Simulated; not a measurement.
# ZnO: what the fields show

Input file:

```
crystal:
  lattice:
    - [-0.0227639383, 2.2763938272, 2.2763938272]
    - [2.2763938272, -0.0227639383, 2.2763938272]
    - [2.2536298889, 2.2536298889, 0.0]
  atoms:
    - { symbol: Zn, position: [-0.0023684978, -0.0023684978, 0.0023684978] }
    - { symbol: O, position: [0.2523684978, 0.2523684978, 0.2476315022] }
kpoints:
  mp_grid: { grid: [6, 6, 6] }
  band_path:
    path:
      - [0.0, 0.0, 0.0]
      - [-0.5, -0.5, 0.0]
      - [-0.375, -0.375, 0.25]
      - [-0.375, 0.0, 0.375]
      - [0.0, 0.0, 0.5]
      - [-0.5, -0.25, 0.25]
    npoints: 1
hamiltonian:
  xc: hse06
scf:
  occupations: { method: fixed }
  n_extra_bands: 4
output:
  forces: true
  stress: true
  eigenvalues: true
  write_density: true
  write_potential: true
  elf: true
  volumetric_format: npy
```

Command:

```sh
dft run input.yaml --threads 2 --pin off --max-ram 2211MiB --backend cpu --events-out ev --progress --plain --runs-dir out
```

Below, planes, directions and counts refer to the conventional cell (a = 3.19 Å, b = 3.25 Å, c = 4.55 Å, α = 90.00°, β = 90.00°, γ = 90.00°).

Space group Imm2; started from the zincblende prototype, which need not be the ambient phase; changed on purpose from its base cell (shear xy strain -2.0%).

The calculation used DFT, HSE06, plane waves, PAW.

In a PAW calculation such maps are meaningful between the atoms, not at the nuclei.

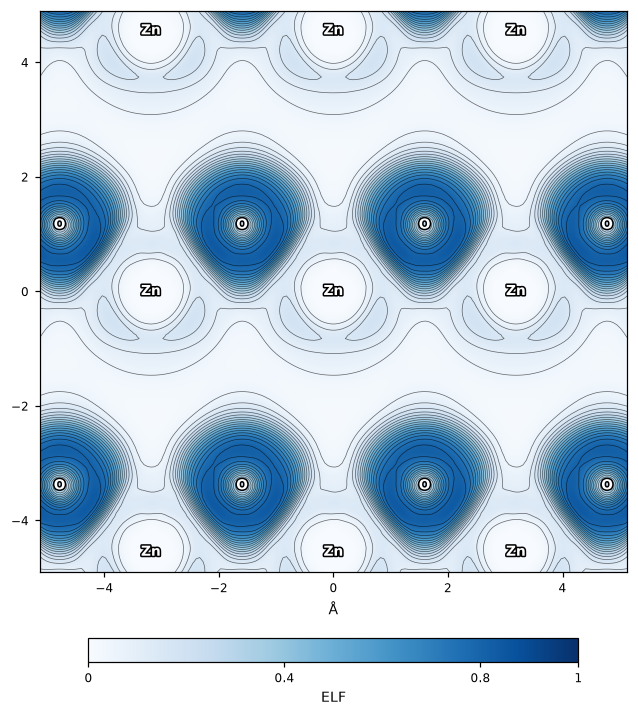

Figure 1. ELF on the (010) plane of the conventional cell.

Q: Describe what can be read from this map.

A:
- The plane passes through Zn and O nuclei.
- Zn–O (1.97 Å): the ELF peaks at about 0.85 in the valence shell of O, 0.6 Å from its nucleus, and is about 0.25 at the midpoint: no shared electron pair shows on this line.

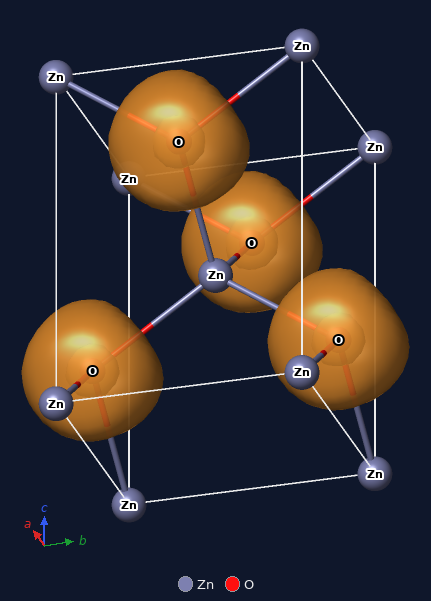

Figure 2. Isosurface of the electron localisation function at 0.65 (orange), seen at an oblique angle. Core shells and regions of very low density are left out. Sticks mark near contacts.

Q: Describe the localisation domains.

A: At this value the surface marks out two regions wrapped around O (the valence shell of each), counted in one cell of 4 atoms. Regions shared between cells count once.

Q: Metal or insulator at this level of theory?

A: It is gapped, with a Kohn–Sham gap of 2.4 eV on the k-point mesh, an upper bound to the gap of this method.

Cost: the HSE06 single point behind this (2 atoms in its input) took 37 s on 2 threads of Arm Neoverse V1. The host was shared with other jobs. The program was a development build.
